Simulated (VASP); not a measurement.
**Two runs on GaAs**

System: GaAs (F-43m, 2 atoms in the cell).
Method of run A: Kohn-Sham DFT of a periodic cell, LDA, spin-orbit coupling, VASP PAW LDA potentials, recommended (VASP 6.6.1).

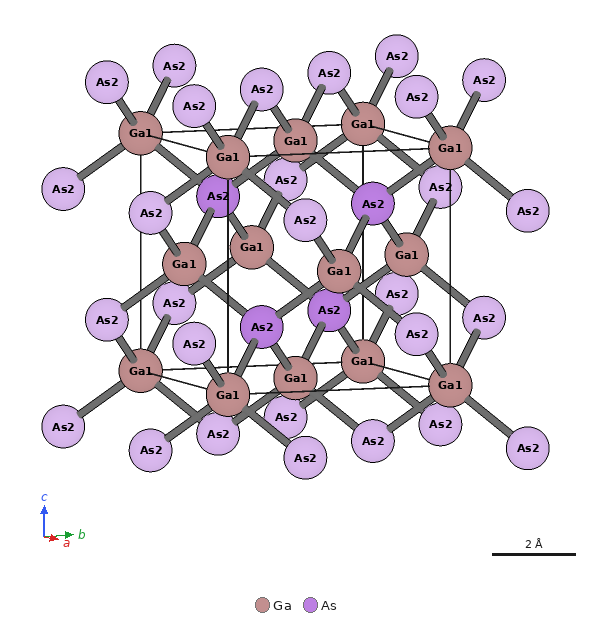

Figure 1. The input geometry (ball-and-stick view of the cell 4 times as large as that of the calculation, set on its symmetry axes, seen slightly off an axis; neighbours outside the cell are drawn fainter; atoms are numbered from 1 in the order of the input).

### INCAR, run A
```
ALGO     = Fast           # electronic algorithm
EDIFF    = 1E-7           # SCF threshold, eV
ENCUT    = 520            # plane-wave cutoff, eV
GGA      = CA             # functional
GGA_COMPAT= False        
ISIF     = 2              # what is computed and relaxed
ISMEAR   = 0              # smearing method
LASPH    = True           # aspherical terms in the spheres
LCHARG   = True           # write CHGCAR
LORBIT   = 11             # projections on sites
LREAL    = False          # projectors in reciprocal space
LSORBIT  = True           # spin-orbit coupling
LVHAR    = True         
LWAVE    = False          # write WAVECAR
MAGMOM   = 0 0 0 0 0 0    # initial moments
NBANDS   = 30             # bands
NELM     = 80             # most SCF steps
PREC     = Accurate       # precision mode
SIGMA    = 0.02           # smearing width, eV
```

### KPOINTS, run A
```
k-points
0
Gamma
  8 8 8
```

### POSCAR, run A
```
GaAs
1.0
    0.0000000000      2.8909699827      2.8909699827
    2.8909699827      0.0000000000      2.8909699827
    2.8909699827      2.8909699827      0.0000000000
Ga As
1 1
Direct
    0.0000000000      0.0000000000      0.0000000000
    0.2500000000      0.2500000000      0.2500000000
```

Command:
```bash
cat potpaw_LDA.64/Ga_d/POTCAR potpaw_LDA.64/As/POTCAR > POTCAR
mpirun -np 1 vasp_ncl > vasp.out
```

Hardware: 1 thread of Intel Xeon (Sapphire Rapids), 256 GiB of memory available, shared host.

### OSZICAR and lines of OUTCAR (run A)
```
N       E                     dE             d eps       ncg     rms          rms(c)
DAV:   1     0.129081456402E+03    0.12908E+03   -0.83244E+03  2858   0.163E+03
DAV:   2     0.797126948187E+01   -0.12111E+03   -0.11426E+03  2752   0.439E+02
DAV:   3    -0.916174173248E+01   -0.17133E+02   -0.16896E+02  3076   0.116E+02
DAV:   4    -0.977344957344E+01   -0.61171E+00   -0.61051E+00  3116   0.238E+01
DAV:   5    -0.978433573954E+01   -0.10886E-01   -0.10885E-01  2966   0.313E+00    0.277E+00
RMM:   6    -0.961714161288E+01    0.16719E+00   -0.15915E-01  3852   0.376E+00    0.160E+00
RMM:   7    -0.958316619639E+01    0.33975E-01   -0.63297E-02  3609   0.138E+00    0.558E-01
RMM:   8    -0.957990932847E+01    0.32569E-02   -0.10888E-02  3857   0.102E+00    0.901E-02
RMM:   9    -0.957991716738E+01   -0.78389E-05   -0.15741E-03  4056   0.389E-01    0.697E-02
RMM:  10    -0.957995429643E+01   -0.37129E-04   -0.30593E-04  4352   0.162E-01    0.504E-02
RMM:  11    -0.957996672456E+01   -0.12428E-04   -0.28070E-05  3824   0.531E-02    0.143E-02
RMM:  12    -0.957996548213E+01    0.12424E-05   -0.83076E-06  4063   0.245E-02    0.343E-03
RMM:  13    -0.957996557354E+01   -0.91408E-07   -0.12299E-06  4126   0.975E-03    0.917E-04
RMM:  14    -0.957996555948E+01    0.14057E-07   -0.27186E-07  3439   0.523E-03
   1 F= -.95799656E+01 E0= -.95799435E+01  d E =-.440773E-04  mag=    -0.0000     0.0000     0.0000
[... from OUTCAR:]
  free energy    TOTEN  =        -9.57996556 eV
  energy without entropy =       -9.57992148  energy(sigma->0) =       -9.57994352
 E-fermi :   3.2933     XC(G=0):  -9.6186     alpha+bet : -9.1351
  free  energy   TOTEN  =        -9.5799655595 eV
  energy  without entropy=       -9.5799214822  energy(sigma->0) =       -9.57994352
```

The input of run B differs as follows (lines with − go, lines with + come):
```diff
-ALGO     = Fast           # electronic algorithm
+ALGO     = Normal         # electronic algorithm
-GGA      = CA             # functional
+LMIXTAU  = True         
+METAGGA  = R2SCAN         # meta-GGA
```

Predict how the results change.

The total energies belong to different methods, so their difference says nothing on which is more stable or more accurate. A gap of 0.36 eV opens on the mesh, where run A has none. The pressure goes from −5.34 to −3.74 GPa. The functional changes from LDA to R2SCAN. The SCF takes 22 iterations against 14. On the same kind of shared host run B took about 5.5 times as long.

### OSZICAR and lines of OUTCAR (run B)
```
N       E                     dE             d eps       ncg     rms          rms(c)
DAV:   1     0.113032219730E+03    0.11303E+03   -0.85500E+03  2848   0.168E+03
DAV:   2    -0.110958923791E+02   -0.12413E+03   -0.11696E+03  2744   0.454E+02
DAV:   3    -0.285236069847E+02   -0.17428E+02   -0.17191E+02  3056   0.118E+02
DAV:   4    -0.291319073717E+02   -0.60830E+00   -0.60724E+00  3082   0.242E+01
DAV:   5    -0.291421643269E+02   -0.10257E-01   -0.10256E-01  2962   0.312E+00    0.297E+00
DAV:   6    -0.269891256149E+02    0.21530E+01   -0.54753E-01  3150   0.145E+01    0.181E+00
DAV:   7    -0.269488886459E+02    0.40237E-01   -0.31186E-01  2724   0.660E+00    0.814E-01
DAV:   8    -0.270121565547E+02   -0.63268E-01   -0.15535E-01  2646   0.476E+00    0.323E-01
DAV:   9    -0.268566447430E+02    0.15551E+00   -0.22295E-01  2610   0.423E+00    0.272E-01
DAV:  10    -0.269232951337E+02   -0.66650E-01   -0.67861E-02  2592   0.241E+00    0.861E-02
DAV:  11    -0.270343798578E+02   -0.11108E+00   -0.61744E-02  2586   0.201E+00    0.643E-02
DAV:  12    -0.270252557978E+02    0.91241E-02   -0.42629E-03  3142   0.656E-01    0.415E-02
DAV:  13    -0.270340812073E+02   -0.88254E-02   -0.28540E-03  2718   0.539E-01    0.288E-02
DAV:  14    -0.270351660265E+02   -0.10848E-02   -0.48953E-04  3064   0.222E-01    0.972E-03
DAV:  15    -0.270354741439E+02   -0.30812E-03   -0.13747E-04  2732   0.120E-01    0.128E-02
DAV:  16    -0.270354669269E+02    0.72170E-05   -0.16715E-05  3258   0.401E-02    0.620E-03
DAV:  17    -0.270354807432E+02   -0.13816E-04   -0.69813E-06  2712   0.288E-02    0.156E-03
DAV:  18    -0.270354829859E+02   -0.22428E-05   -0.87776E-07  2944   0.116E-02    0.213E-03
DAV:  19    -0.270354832139E+02   -0.22797E-06   -0.73293E-08  2386   0.311E-03    0.141E-03
DAV:  20    -0.270354829602E+02    0.25375E-06   -0.12411E-07  2546   0.310E-03    0.884E-04
DAV:  21    -0.270354830652E+02   -0.10507E-06   -0.23370E-08  1746   0.167E-03    0.527E-04
DAV:  22    -0.270354831327E+02   -0.67503E-07   -0.90600E-09  1794   0.115E-03
   1 F= -.27035483E+02 E0= -.27035483E+02  d E =-.217735E-28  mag=    -0.0000     0.0000    -0.0000
[... from OUTCAR:]
  free energy    TOTEN  =       -27.03548313 eV
  energy without entropy =      -27.03548313  energy(sigma->0) =      -27.03548313
 E-fermi :   3.3226     XC(G=0):  -9.9360     alpha+bet : -9.1033
  free  energy   TOTEN  =       -27.0354831327 eV
  energy  without entropy=      -27.0354831327  energy(sigma->0) =      -27.03548313
```

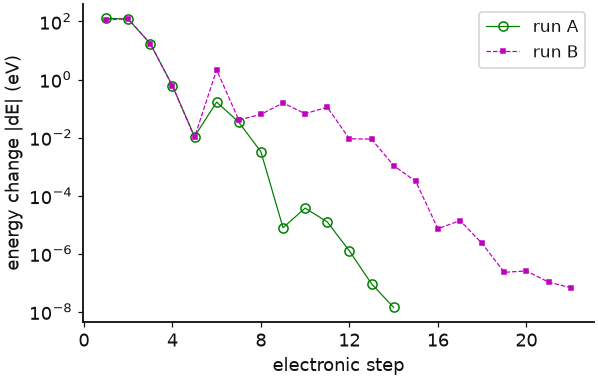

Figure 2. Convergence of the two runs: energy change |dE| against the electronic step. Run A takes 14 steps in all, and run B takes 22.

### The two runs side by side

```csv
quantity,run A,run B
outcome,converged,converged
free energy per atom (eV),−4.7900,−13.5177
gap on the mesh (eV),0.00,0.36
pressure (GPa),−5.34,−3.74
largest force (eV/Å),0.000,0.000
SCF iterations,14,22
irreducible k-points,43,43
net moment of the cell (μB),0.00,0.00
plane waves at Γ,2632,2632
```

For run A: The cell is under a tension of 5.3 GPa at this level, so it is not at its volume of zero pressure.

Wall times with 2 atoms in the input: LDA single point with spin-orbit coupling, 2.5 min; r2SCAN single point with spin-orbit coupling, 14 min. They ran on one MPI rank of Intel Xeon Platinum 8488C (Sapphire Rapids). Each time covers all that its run computed. The machines were shared with other jobs.
